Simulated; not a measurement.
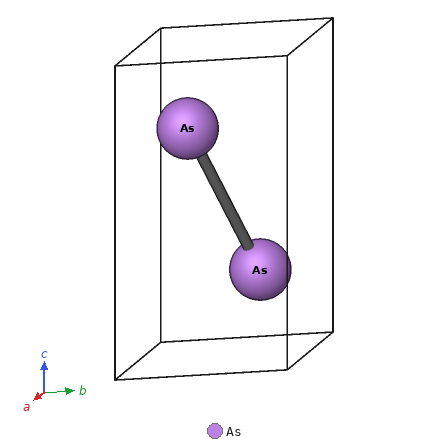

System: As, space group P6_3/mmc (No. 194). The picture shows the conventional cell.

Starting cell:
```yaml
crystal:
  lattice:
    - [3.01713, 0.00000, 0.00000]
    - [-1.50856, 2.61291, 0.00000]
    - [0.00000, 0.00000, 5.44452]
  atoms:
    - { symbol: As, position: [0.33333, 0.66667, 0.25000] }
    - { symbol: As, position: [0.66667, 0.33333, 0.75000] }
```

Computed with an electronic-structure code: plane-wave DFT, scalar-relativistic PAW made under PBE with cores redone for the functional, no dispersion; the given relaxed cell is scaled uniformly, energy at zero smearing counts from the unscaled cell, pressure at the given Fermi-Dirac smearing is positive in compression. Level: BLYP, no spin polarisation.

- wave cutoff: 420 eV
- smearing width: 0.1 eV
- k mesh: 14×14×7

V(given) is 21.46 Å³/atom.

Describe the result: the energy change per atom against V/V(given). The V/V(given) takes the values 0.88, 0.92, 0.96, 1.00, 1.04, 1.08, 1.12.

A third-order Birch–Murnaghan fit gives V0 = 21.45 Å³/atom, B0 = 61.8 GPa and B′ = 4.4. The energy change per atom is 74.03 meV at V/V(given) 0.88 and 49.24 meV at 1.12; the lowest computed point is at V/V(given) 1.00 (0.00 meV).

```csv
V/V(given),energy change per atom (meV)
0.88,74.03
0.92,30.32
0.96,6.90
1.00,0.00
1.04,6.44
1.08,23.58
1.12,49.24
```

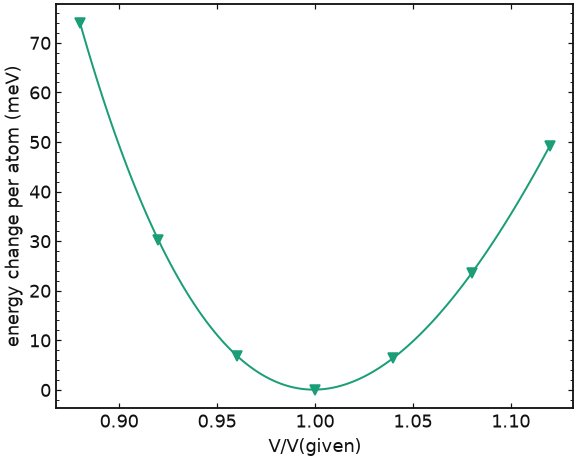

Run times: 7 timed runs behind this (BLYP equation of state; inputs of 2 atoms) took 1.4 to 1.8 s of wall time each (median 1.7 s), on 2 threads (processor not recorded). The program was a development build.
